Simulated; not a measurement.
## Run report: Se, geometry relaxation (part 2 of 2)

The same run, continued: Se (P6₃/mmc, 2 atoms in the cell); DFT, PBE, PAW with the program's default frozen-core files, scalar-relativistic, no spin polarisation; cutoff 420 eV, 19×19×10 k-mesh, Fermi–Dirac smearing of 0.1 eV. The structure was built on a prototype by a generator; it need not be a known phase. Its volume is 0.41 times that of the source entry. It belongs to a series of runs on one base structure; here: hcp relaxed under pressure, PAW files.

Geometry of the input (Å; fractional positions):
```
2.2792  0.0000  0.0000
-1.1396  1.9738  0.0000
0.0000  0.0000  3.6923
Se 0.3333  0.6667  0.2500
Se 0.6667  0.3333  0.7500
```

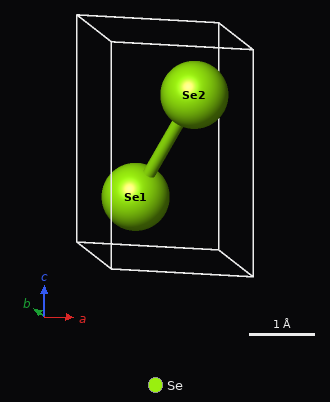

Fig. 1: The geometry at step 3 of the log (ball-and-stick view of the cell of the calculation, seen slightly off an axis; atoms are numbered from 1 in the order of the input).

Log, continued
```
SCF iter   1: F=—  HF=-10921.256944 eV  |F-HF|=—  |Δ(HF+E_count)|=         —  Δρ=1.27e-4  dr2=1.19e-6  ethr=4.13e-9  ⟨swp⟩=2.3  Hψ=26263  notcnv=0
preconditioner: auto → none  [metal: Δε(μ)=0.023 eV  Ē_g=42.611 eV  σ=0.100 eV  W_gap=0.06  n_scr=2 (ndim 8)  ℏωp=51.6 eV  f_vac=0.000  D(μ)=0.68/eV (n_scr^D=2)]
SCF iter   2: F=—  HF=-10921.256941 eV  |F-HF|=—  |Δ(HF+E_count)|=   2.88e-6  Δρ=6.01e-5  dr2=2.32e-7  ethr=3.72e-9  ⟨swp⟩=1.0  Hψ=4800  notcnv=0
iter 3 did not close the SCF: its close was put off for the readings that it lacked (scf_convergence_deferred on its scf_iter line)
SCF iter   3: F=-10921.256941 eV  HF=-10921.256941 eV  |F-HF|=1.46e-11  |Δ(HF+E_count)|=   1.97e-8  Δρ=4.73e-6  dr2=1.31e-9  ethr=7.24e-10  ⟨swp⟩=2.0  Hψ=5853  notcnv=0
iter 4 did not close the SCF: its close was put off for the readings that it lacked (scf_convergence_deferred on its scf_iter line)
SCF iter   4: F=-10921.256941 eV  HF=-10921.256941 eV  |F-HF|=4.37e-11  |Δ(HF+E_count)|=  5.20e-10  Δρ=6.55e-7  dr2=4.99e-11  ethr=4.11e-12  ⟨swp⟩=2.2  Hψ=6773  notcnv=0
iter 5 did not close the SCF: its close was put off for the readings that it lacked (scf_convergence_deferred on its scf_iter line)
SCF iter   5: F=-10921.256941 eV  HF=-10921.256941 eV  |F-HF|=0.00e0  |Δ(HF+E_count)|=  2.91e-11  Δρ=9.69e-8  dr2=7.81e-13  ethr=1.00e-12  ⟨swp⟩=1.8  Hψ=7497  notcnv=0
SCF iter   6: F=-10921.256941 eV  HF=-10921.256941 eV  |F-HF|=1.82e-12  |Δ(HF+E_count)|=    0.00e0  Δρ=2.85e-8  dr2=5.76e-14  ethr=1.00e-12  ⟨swp⟩=1.1  Hψ=10648  notcnv=0
SCF 6 converged in 6 iterations: F = -10921.256941 eV  dr2 = 5.76e-14
relax step   6: F+E_penalty+E_count = -10921.25694088 eV  Δ(F+E_penalty+E_count) = -5.872e-3 eV  max|allowed force component| = 9.252e-18 eV/Å  Δτ_max = 0.0000 Å  P = +459.937 GPa  Ω = 16.575 Å³  energy of the carried Pulay correction = +5.367e-5 eV  (6 SCF iters, dr2 threshold 2.00e-7 eV, accepted)
Initial wavefunctions: pseudopotential atomic-orbital guess (no wavefunctions were taken with the density)
iter 1 solved again at ethr=1.48e-8 eV; its pass at ethr=3.10e-3 eV (dr2=4.75e-6 eV) is discarded
SCF iter   1: F=—  HF=-10921.256710 eV  |F-HF|=—  |Δ(HF+E_count)|=         —  Δρ=1.05e-3  dr2=3.92e-6  ethr=1.48e-8  ⟨swp⟩=3.5  Hψ=37483  notcnv=0
SCF iter   2: F=—  HF=-10921.256842 eV  |F-HF|=—  |Δ(HF+E_count)|=   1.32e-4  Δρ=5.26e-4  dr2=9.79e-7  ethr=1.23e-8  ⟨swp⟩=1.0  Hψ=4806  notcnv=0
SCF iter   3: F=—  HF=-10921.256885 eV  |F-HF|=—  |Δ(HF+E_count)|=   4.35e-5  Δρ=1.78e-6  dr2=3.59e-10  ethr=3.06e-9  ⟨swp⟩=1.0  Hψ=4800  notcnv=0
iter 4 did not close the SCF: its close was put off for the readings that it lacked (scf_convergence_deferred on its scf_iter line)
SCF iter   4: F=-10921.256885 eV  HF=-10921.256885 eV  |F-HF|=3.64e-12  |Δ(HF+E_count)|=  5.51e-10  Δρ=4.30e-7  dr2=1.60e-11  ethr=1.12e-12  ⟨swp⟩=2.2  Hψ=8842  notcnv=0
iter 5 did not close the SCF: its close was put off for the readings that it lacked (scf_convergence_deferred on its scf_iter line)
SCF iter   5: F=-10921.256885 eV  HF=-10921.256885 eV  |F-HF|=1.82e-12  |Δ(HF+E_count)|=  3.64e-12  Δρ=1.24e-7  dr2=1.02e-12  ethr=1.00e-12  ⟨swp⟩=1.0  Hψ=4800  notcnv=0
iter 6 did not close the SCF: its close was put off for the readings that it lacked (scf_convergence_deferred on its scf_iter line)
SCF iter   6: F=-10921.256885 eV  HF=-10921.256885 eV  |F-HF|=1.82e-12  |Δ(HF+E_count)|=  1.82e-12  Δρ=4.78e-8  dr2=2.02e-13  ethr=1.00e-12  ⟨swp⟩=1.0  Hψ=4800  notcnv=0
iter 7 did not close the SCF: its close was put off for the readings that it lacked (scf_convergence_deferred on its scf_iter line)
SCF iter   7: F=-10921.256885 eV  HF=-10921.256885 eV  |F-HF|=3.64e-12  |Δ(HF+E_count)|=  3.64e-12  Δρ=9.52e-9  dr2=7.28e-15  ethr=1.00e-12  ⟨swp⟩=1.0  Hψ=4800  notcnv=0
SCF iter   8: F=-10921.256885 eV  HF=-10921.256885 eV  |F-HF|=1.82e-12  |Δ(HF+E_count)|=  5.46e-12  Δρ=1.42e-9  dr2=2.20e-16  ethr=1.00e-12  ⟨swp⟩=1.4  Hψ=11284  notcnv=0
SCF 7 converged in 8 iterations: F = -10921.256885 eV  dr2 = 2.20e-16
relax step   7: F+E_penalty+E_count = -10921.25688511 eV  Δ(F+E_penalty+E_count) = +5.577e-5 eV  max|allowed force component| = 1.503e-17 eV/Å  Δτ_max = 0.0000 Å  P = +459.949 GPa  Ω = 16.575 Å³  stress off target by 8.58e-2 GPa  SCF on the basis re-selected at this cell (its energy is not comparable with the rows above)  (8 SCF iters)
```

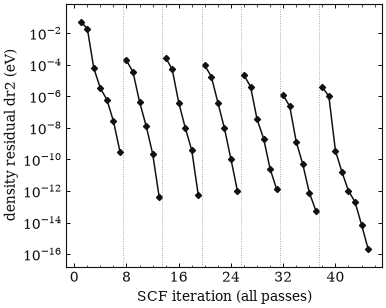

Fig. 2: Convergence of the self-consistent field: density residual dr2 against the SCF iteration. The dotted lines part the SCF passes of the relaxation: geometry steps, rejected trials and re-solves on a re-selected basis. The 7 passes take 6 to 8 iterations each, 45 in all.

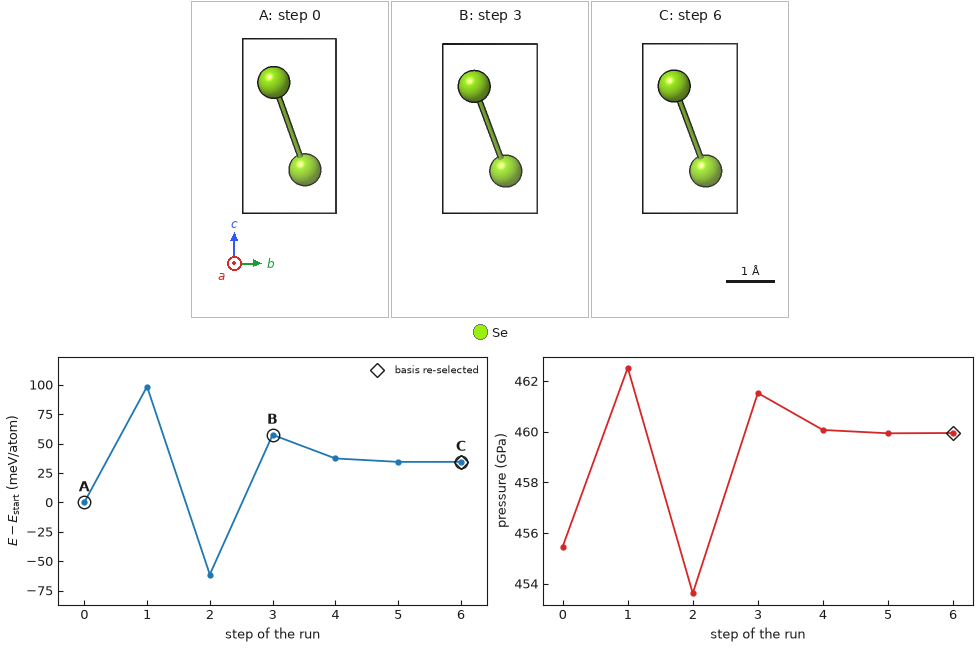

Fig. 3: Frames of the relaxation (ball-and-stick view of the cell of the calculation, along the a axis) above the curves, on which the letters mark them (the first geometry is step 0 here and step 1 in the log).

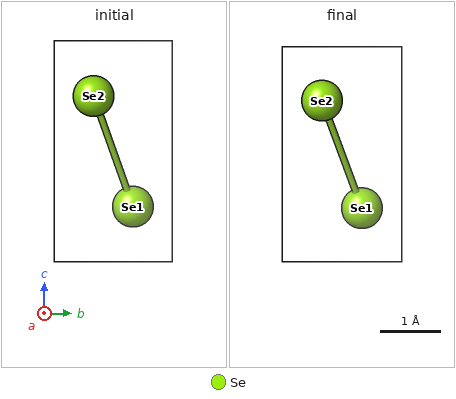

Fig. 4: Before (left) and after (right) the relaxation, at one scale (ball-and-stick view of the cell of the calculation, along the a axis). After 5 geometry steps the energy has risen by 34.4 meV per atom. All forces vanish by symmetry, so only the cell relaxes. Pressure: 455.47 GPa at the start and 459.95 GPa at the end. The atoms keep their places relative to the cell (all moves are under 0.005 Å). The drawn cell changes as follows: a = b 2.279 → 2.309 Å (+1.3 %), c 3.692 → 3.591 Å (−2.7 %); the volume changes by −0.2 %. Among the contacts that change: Se1–Se2 2.267 → 2.236 Å, Se1–Se1 2.279 → 2.309 Å. The space group stays P6_3/mmc (No. 194). A last SCF at the same geometry on a re-selected plane-wave basis shifts the energy by +0.0 meV per atom. (Atoms are counted from 1 in the order of the input.)

```
basis re-selected at this cell: Δ(F+E_penalty+E_count) = +5.577e-5 eV, ΔP = +0.011 GPa vs the last step (what re-selecting the basis moved, of the pressure what is left beyond the Pulay correction that the steps carried, after the strain that the cell walked since its last selection, with what the two solves' SCF thresholds leave and, on support functions, any second-order correction that the steps lacked; it is no measure of the basis error at this ecutwfc). This SCF's stress stands 8.58e-2 GPa from its target on what of the cell is left free (relax.cell.stress_tol is 2.30e-1 GPa) and its largest allowed force component is 1.50e-17 eV/Å (relax.f_tol is 5.00e-3 eV/Å): within both
SCF converged after 8 iterations
Free energy (F): -10921.256885 eV
Harris-Foulkes:  -10921.256885 eV  (|F-HF|=1.82e-12)
Internal energy: -10921.235101 eV  (E = F + TS)
E sigma→0 (E₀):  -10921.245993 eV
Entropy (-TS):   -0.021784 eV (-10.892 meV/atom)
Fermi energy:    35.407203 eV
--- Per-component energies (eV) ---
  E_band       = -23.886073
  E_kinetic    = 296.932601
  E_local      = -2092.623552  (includes V_loc(G=0)·N_el)
  E_nonlocal   = -1183.082373
  E_hartree    = 1372.596294
  E_xc         = -231.747092
  E_vxc        = -227.359273  (∫ρ·V_xc dr)
  E_paw        = -3824.031357  (= ΣΔE_a)
  E_vpaw       = 437.055070  (= ΣTr[D̂ρ^β])
  E_aug_tail   = -0.001133  (compensation charges beyond the density's cutoff)
  E_ewald      = -5259.278489
  E_smearing   = -0.021784  (= −TS)
  E_closure    = 0.000000  (closes the sum)
  Σ components = -10921.256885   (vs F -10921.256885, Δ=0.00e0)
--- Forces (eV/Å), atoms counted from 1 ---
  atom   1  Se    -0.00000000     0.00000000    -0.00000000
  atom   2  Se     0.00000000    -0.00000000     0.00000000
  max |Σ_I F_I| component: 2.31e-18 eV/Å
--- Stress (GPa, compression-positive) ---
      459.965744       0.000000       0.000000
        0.000000     459.965744       0.000000
        0.000000       0.000000     459.914203
  P = ⅓ Tr σ = 459.9486 GPa (4599.486 kbar)
--- Band table (eV; the first three rows and the last of 240) ---
  k-point 0: bands = ["-15.6258", "-15.5852", "-15.5387", "-15.5387", "-15.5315", "-15.5315", "-15.5077", "-15.5077", "-15.3350", "-15.3350", "5.9851", "17.8818", "18.0026", "40.0523", "40.0523", "43.5261", "43.5261", "47.4139", "47.5318", "48.7094"]
  k-point 1: bands = ["-15.6244", "-15.5857", "-15.5567", "-15.5567", "-15.5117", "-15.5117", "-15.5080", "-15.5080", "-15.3366", "-15.3366", "6.1037", "15.6769", "20.4322", "40.1635", "40.1635", "43.5682", "43.5682", "46.1022", "47.4641", "48.8509"]
  k-point 2: bands = ["-15.6202", "-15.5873", "-15.5708", "-15.5708", "-15.5228", "-15.5228", "-15.4778", "-15.4778", "-15.3418", "-15.3418", "6.4600", "13.6436", "23.1386", "40.4929", "40.4929", "43.0137", "43.6527", "43.6527", "47.6132", "48.9759"]
  k-point 239: bands = ["-15.6433", "-15.6433", "-15.5168", "-15.5168", "-15.4401", "-15.4401", "-15.4084", "-15.4084", "-15.3378", "-15.3378", "20.1472", "20.1472", "21.7548", "21.7548", "23.5681", "23.5681", "41.0329", "41.0329", "46.7915", "46.7915"]
--- Relaxed structure (6 steps of the walk, 6 accepted, 1 SCFs on fresh bases) ---
  F+E_penalty+E_count = -10921.25688511 eV   max|allowed force component| = 1.503e-17 eV/Å   (the final SCF, on the basis selected at the relaxed cell)
  cell:  # Å, volume = 16.5751 Å³
    - [2.3086364249160654, 0.0, 0.0]
    - [-1.1543182124580327, 1.9993377920793982, 0.0]
    - [0.0, 0.0, 3.591002381260273]
  atoms:
    - { symbol: Se, position: [0.33333333333333326, 0.6666666666666665, 0.25] }
    - { symbol: Se, position: [0.6666666666666666, 0.33333333333333326, 0.7500000000000001] }
```

Trajectory as extended XYZ (Å, eV, eV/Å), 7 frames, from step=1 to step=7
```
2
Lattice="2.2792 0.0000 0.0000 -1.1396 1.9738 0.0000 0.0000 0.0000 3.6923" Properties=species:S:1:pos:R:3:forces:R:3 step=1 energy=-10921.32575 pressure_GPa=455.47
Se    0.0000    1.3159    0.9231    0.0000   0.0000   0.0000
Se    1.1396    0.6579    2.7692    0.0000   0.0000   0.0000
2
Lattice="2.2876 0.0000 0.0000 -1.1438 1.9812 0.0000 0.0000 0.0000 3.6483" Properties=species:S:1:pos:R:3:forces:R:3 step=2 energy=-10921.12885 pressure_GPa=462.52
Se    0.0000    1.3208    0.9121    0.0000   0.0000   0.0000
Se    1.1438    0.6604    2.7362    0.0000   0.0000   0.0000
2
Lattice="2.3073 0.0000 0.0000 -1.1536 1.9982 0.0000 0.0000 0.0000 3.6098" Properties=species:S:1:pos:R:3:forces:R:3 step=3 energy=-10921.44847 pressure_GPa=453.62
Se    0.0000    1.3321    0.9025    0.0000   0.0000   0.0000
Se    1.1536    0.6661    2.7074    0.0000   0.0000   0.0000
2
Lattice="2.3108 0.0000 0.0000 -1.1554 2.0012 0.0000 0.0000 0.0000 3.5810" Properties=species:S:1:pos:R:3:forces:R:3 step=4 energy=-10921.21089 pressure_GPa=461.53
Se    0.0000    1.3341    0.8952    0.0000   0.0000   0.0000
Se    1.1554    0.6671    2.6857    0.0000   0.0000   0.0000
2
Lattice="2.3076 0.0000 0.0000 -1.1538 1.9985 0.0000 0.0000 0.0000 3.5937" Properties=species:S:1:pos:R:3:forces:R:3 step=5 energy=-10921.25107 pressure_GPa=460.07
Se    0.0000    1.3323    0.8984    0.0000   0.0000   0.0000
Se    1.1538    0.6662    2.6953    0.0000   0.0000   0.0000
2
Lattice="2.3086 0.0000 0.0000 -1.1543 1.9993 0.0000 0.0000 0.0000 3.5910" Properties=species:S:1:pos:R:3:forces:R:3 step=6 energy=-10921.25694 pressure_GPa=459.94
Se    0.0000    1.3329    0.8978    0.0000   0.0000   0.0000
Se    1.1543    0.6664    2.6933    0.0000   0.0000   0.0000
2
Lattice="2.3086 0.0000 0.0000 -1.1543 1.9993 0.0000 0.0000 0.0000 3.5910" Properties=species:S:1:pos:R:3:forces:R:3 step=7 energy=-10921.25689 pressure_GPa=459.95
Se    0.0000    1.3329    0.8978    0.0000   0.0000   0.0000
Se    1.1543    0.6664    2.6933    0.0000   0.0000   0.0000
```

Summary

- outcome: converged
- space group (tolerance 0.01 Å): P6₃/mmc (194)
- electrons treated: 32
- free energy: −10921.2569 eV
- Fermi energy: 35.407 eV
- pressure: 459.95 GPa
- final volume: 16.58 Å³
- largest force (length of the vector) at the end: under 0.001 eV/Å
- final cell: a = 2.309 Å, b = 2.309 Å, c = 3.591 Å, α = 90.00°, β = 90.00°, γ = 120.00°
- wall time: 29 s
- peak memory: 0.41 GiB

Notes

The cell was relaxed to the target pressure of the input; what is minimised is then the enthalpy E + pV.

Hardware used: one thread of Intel Xeon Platinum 8375C (Ice Lake). The host was shared with other jobs. The program was a development build.
